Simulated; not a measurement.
**Run report: AlInAs2, band-structure calculation (part 2 of 2)**

The same run, continued: AlInAs2 (R3m, 4 atoms in the cell); DFT, r2SCAN, plane waves, PAW, PAW set soft_1, no spin polarisation; cutoff 500 eV, 8×8×8 k-mesh, fixed occupations. The structure was built on a prototype by a generator; it need not be a known phase. The geometry comes from this level: r2SCAN.

Geometry of the input (Å; fractional positions):
```
2.0815  1.2017  6.8069
-2.0815  1.2017  6.8069
0.0000  -2.4035  6.8069
Al 1.0003  0.0003  0.0003
In 0.4993  0.4993  0.4993
As 0.3699  0.3699  0.3699
As 0.8806  0.8806  0.8806
```

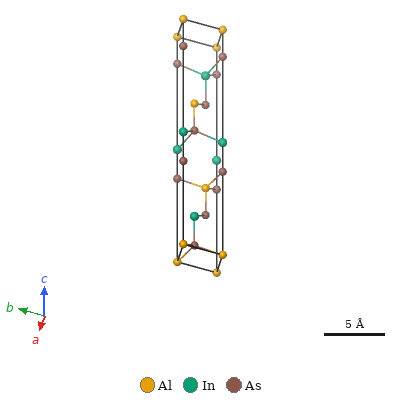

The structure (ball-and-stick view of the cell 3 times as large as that of the calculation, set on its symmetry axes, seen at an oblique angle).

File bands.tsv:
```
# k_distance	band_0	band_1	band_2	band_3	band_4	band_5	band_6	band_7	band_8	band_9	band_10	band_11	band_12	band_13	band_14	band_15	band_16	band_17	band_18	band_19	band_20	band_21	band_22	band_23	band_24	band_25	band_26	band_27
# fermi_ev = 6.736821
# lock_threshold_ev = 1e-6
# [0, 0, 0] at k_distance = 0.000000
# [-0.5, -0.5, -0.5] at k_distance = 0.461534
# [-0.5, -0.1874465684, -0.8125534316] at k_distance = 1.405007
# [-0.1874465684, 0.1874465684, -0.5] at k_distance = 1.731315
# [0, 0, -0.5] at k_distance = 2.297141
# [0, 0.3437232842, -0.3437232842] at k_distance = 2.838934
# [-0.3437232842, 0, -0.6562767158] at k_distance = 3.151382
# [-0.5, 0, -0.5] at k_distance = 3.623118
# levels_relative_to = fermi_ev
# free_energy_ev = -15883.397305
# largest_residual_norms_ev = 1.198e-3 1.293e-3 1.248e-3 1.216e-3 1.349e-3 1.221e-3 1.381e-3 1.184e-3 1.033e-3 1.248e-3 2.582e-4 2.331e-4 2.463e-4 2.037e-4 1.892e-4 1.238e-3 1.483e-3 1.640e-3 1.421e-3 1.892e-3 2.062e-3 2.329e-3 8.339e-4 2.361e-3 1.768e-3 2.011e-3 2.607e-3 2.256e-3
0.000000	-35.586798	-35.575444	-35.575444	-35.561654	-35.561654	-35.402807	-35.402807	-35.393315	-35.386888	-35.386888	-14.827170	-14.759527	-14.759527	-14.628447	-14.628447	-12.378434	-10.901172	-5.918229	-1.264567	-1.264567	-0.278053	0.000000	0.000000	1.066399	1.822862	4.179459	4.179459	4.306395
0.461534	-35.586800	-35.575448	-35.575448	-35.561655	-35.561655	-35.402809	-35.402809	-35.393318	-35.386891	-35.386891	-14.829776	-14.759572	-14.759572	-14.628379	-14.628379	-11.799844	-11.746135	-4.011321	-3.431765	-1.114835	-1.114835	-0.297866	-0.297866	1.895474	2.392423	4.586000	4.586000	5.234608
1.405007	-35.586175	-35.575682	-35.575533	-35.561237	-35.561036	-35.402554	-35.402389	-35.392870	-35.386934	-35.386797	-14.919216	-14.737400	-14.720980	-14.637890	-14.629878	-10.660868	-10.300770	-5.652169	-5.486577	-3.554815	-3.225516	-2.070287	-1.821621	2.596143	3.066947	5.334881	5.620296	6.258708
1.731315	-35.586175	-35.575682	-35.575533	-35.561237	-35.561036	-35.402554	-35.402389	-35.392870	-35.386934	-35.386797	-14.919216	-14.737400	-14.720980	-14.637890	-14.629878	-10.660868	-10.300770	-5.652169	-5.486577	-3.554815	-3.225516	-2.070287	-1.821621	2.596143	3.066947	5.334881	5.620296	6.258708
2.297141	-35.586250	-35.575766	-35.575411	-35.561659	-35.560713	-35.402910	-35.402116	-35.392910	-35.387071	-35.386661	-14.925547	-14.738457	-14.712776	-14.653747	-14.610331	-10.811291	-10.511729	-5.470453	-5.384030	-2.988358	-2.880013	-2.144329	-1.579579	2.263613	3.044625	4.698837	5.096564	6.056303
2.838934	-35.586174	-35.575679	-35.575537	-35.561211	-35.561057	-35.402534	-35.402405	-35.392870	-35.386928	-35.386802	-14.919318	-14.737276	-14.721108	-14.636386	-14.631442	-10.657788	-10.288119	-5.639448	-5.470687	-3.676368	-3.164473	-2.165580	-1.812243	2.482235	3.829492	4.421583	5.734512	6.373571
3.151382	-35.586174	-35.575679	-35.575537	-35.561211	-35.561057	-35.402534	-35.402405	-35.392870	-35.386928	-35.386802	-14.919318	-14.737276	-14.721108	-14.636386	-14.631442	-10.657788	-10.288119	-5.639448	-5.470687	-3.676368	-3.164473	-2.165580	-1.812243	2.482235	3.829492	4.421583	5.734512	6.373571
3.623118	-35.586253	-35.575770	-35.575414	-35.561661	-35.560716	-35.402909	-35.402118	-35.392910	-35.387073	-35.386662	-14.925576	-14.739576	-14.712619	-14.653044	-14.610260	-10.932681	-10.303425	-5.901688	-5.789506	-2.509904	-2.461111	-1.102098	-0.993914	1.450762	1.860845	2.338419	4.844815	5.028956
```

File rho_z.tsv:
```
# z_ang	rho[e/angstrom^3]
# format = dft-planar-average/11
# lattice	2.081490316	1.201748994	6.806853343
# lattice	-2.081490316	1.201748994	6.806853343
# lattice	0.000000000	-2.403497989	6.806853342
# sites	4
# site	13	2.081490316	1.201748994	6.812427091
# site	49	0.000000000	-0.000000000	10.196196811
# site	33	0.000000000	-0.000000000	7.552649388
# site	33	0.000000000	-0.000000000	17.981560100
0.000000	2.748536e-1
0.225585	2.072903e-1
0.451171	1.799104e-1
0.676756	1.731651e-1
0.902341	1.749851e-1
1.127926	1.816276e-1
1.353512	1.967592e-1
1.579097	2.323485e-1
1.804682	3.096350e-1
2.030268	4.478167e-1
2.255853	6.350621e-1
2.481438	8.131571e-1
2.707024	9.092856e-1
2.932609	8.929890e-1
3.158194	7.980305e-1
3.383779	6.859093e-1
3.609365	5.950269e-1
3.834950	5.268436e-1
4.060535	4.667508e-1
4.286121	4.054283e-1
4.511706	3.440446e-1
4.737291	2.896258e-1
4.962877	2.512669e-1
5.188462	2.414476e-1
5.414047	2.767950e-1
5.639632	3.699695e-1
5.865218	5.116350e-1
6.090803	6.545384e-1
6.316388	7.273785e-1
6.541974	6.860577e-1
6.767559	5.528845e-1
6.993144	3.960891e-1
```

File v_z.tsv:
```
# z_ang	v_es[eV]	v_tot[eV]
# format = dft-planar-average/11
# xc	r2scan
# density_cutoff_ev	2000
# datasets	Al=:simpson_from_first_knot:soft:shift=0	In=:simpson_from_first_knot:soft:shift=0	As=:simpson_from_first_knot:soft:shift=0
# lattice	2.081490316	1.201748994	6.806853343
# lattice	-2.081490316	1.201748994	6.806853343
# lattice	0.000000000	-2.403497989	6.806853342
# sites	4
# site	13	2.081490316	1.201748994	6.812427091
# site	49	0.000000000	-0.000000000	10.196196811
# site	33	0.000000000	-0.000000000	7.552649388
# site	33	0.000000000	-0.000000000	17.981560100
0.000000	5.951428e0	-3.083399e0
0.225585	5.831629e0	-3.234125e0
0.451171	5.744255e0	-3.334533e0
0.676756	5.688343e0	-3.386403e0
0.902341	5.649502e0	-3.417671e0
1.127926	5.623255e0	-3.467833e0
1.353512	5.614339e0	-3.517003e0
1.579097	5.620515e0	-3.566434e0
1.804682	5.603842e0	-3.666125e0
2.030268	5.494284e0	-3.862036e0
2.255853	5.285521e0	-4.174863e0
2.481438	5.014563e0	-4.588090e0
2.707024	4.687240e0	-5.064719e0
2.932609	4.317525e0	-5.563455e0
3.158194	3.951488e0	-6.031326e0
3.383779	3.658495e0	-6.395740e0
3.609365	3.505853e0	-6.573082e0
3.834950	3.544719e0	-6.500711e0
4.060535	3.789874e0	-6.182442e0
4.286121	4.162657e0	-5.699840e0
4.511706	4.538685e0	-5.175217e0
4.737291	4.853176e0	-4.704376e0
4.962877	5.123263e0	-4.294130e0
5.188462	5.404859e0	-3.885682e0
5.414047	5.673269e0	-3.488930e0
5.639632	5.862204e0	-3.169147e0
5.865218	5.981276e0	-2.933432e0
6.090803	6.071353e0	-2.763046e0
6.316388	6.135059e0	-2.689828e0
6.541974	6.153639e0	-2.718058e0
6.767559	6.127091e0	-2.793820e0
6.993144	6.059277e0	-2.917035e0
```

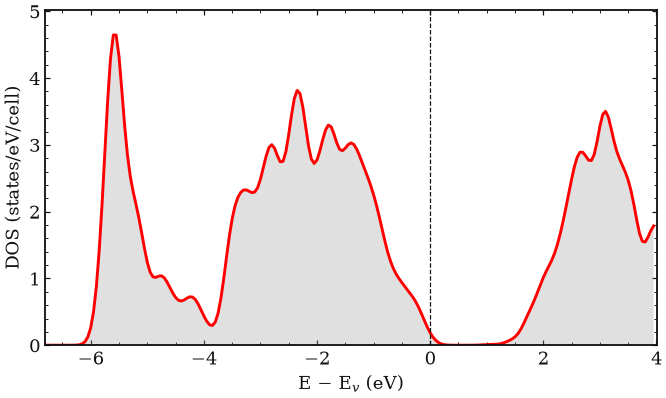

Density of states (the curve is built from the levels of the k mesh with Gaussians 0.3 eV wide, which also blur the band edges), with energies from the valence-band top. There is a gap of 1.07 eV on the k-point mesh. Small ripples come from the finite k-point mesh.

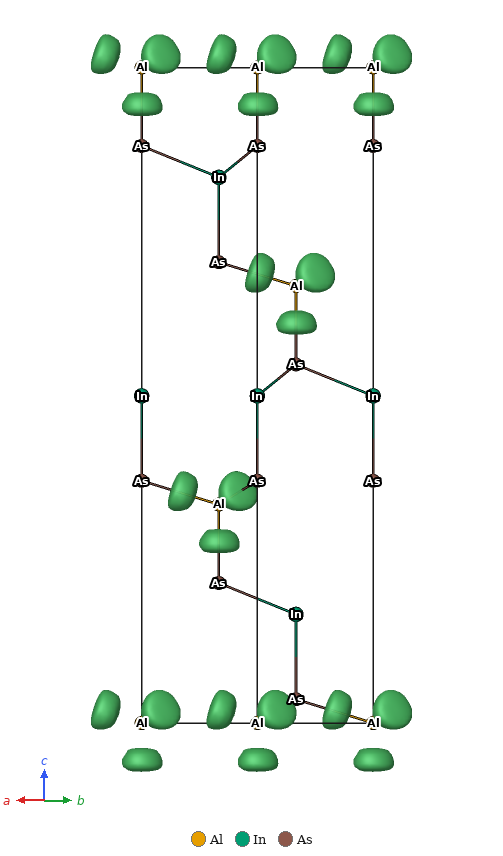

Isosurface of the electron localisation function at 0.8 (green), seen along [110]. Core shells and regions of very low density are left out. Sticks mark near contacts. The outline is the cell set on symmetry axes. Along the contacts the grid gives the following. In–As (2.59 Å): the ELF peaks at about 0.75 between the atoms (a covalent bond). The fields are those of the smooth PAW valence density.

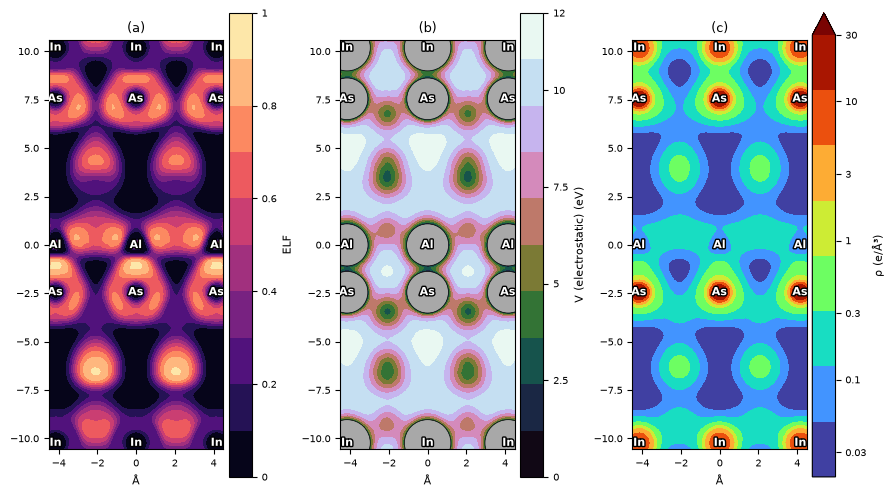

(a) ELF; (b) electrostatic potential (local pseudopotential plus Hartree) felt by an electron; (c) valence pseudo-density on the (100) plane of the conventional cell. Grey discs, where drawn, cover atomic cores. Atoms in the plane: Al, In and As. Al–As (2.44 Å): the density is about 0.49 e/Å³ at the midpoint; the ELF peaks at about 0.90 between the atoms (a shared electron pair). In–As (2.64 Å): ρ is about 0.41 e/Å³ halfway; the ELF is about 0.60 at the midpoint. Away from the nuclei the density in this plane falls to 0.01 e/Å³ at its lowest. Outside the cores the potential energy rises away from the atoms and is highest about 2.4 Å from the nearest atoms; outside the discs it spans about 10 eV, and its zero is arbitrary.

Cost: the r2SCAN single point behind this (4 atoms in its input) took 66 s of wall time on 2 threads of Arm Neoverse N1, with a peak memory of 0.69 GiB. Command: `dft run input.yaml --threads 2 --pin off --max-ram 2211MiB --backend cpu --events-out ev --progress --plain --runs-dir out`. The host was shared, so the time is rough. The program was a development build.
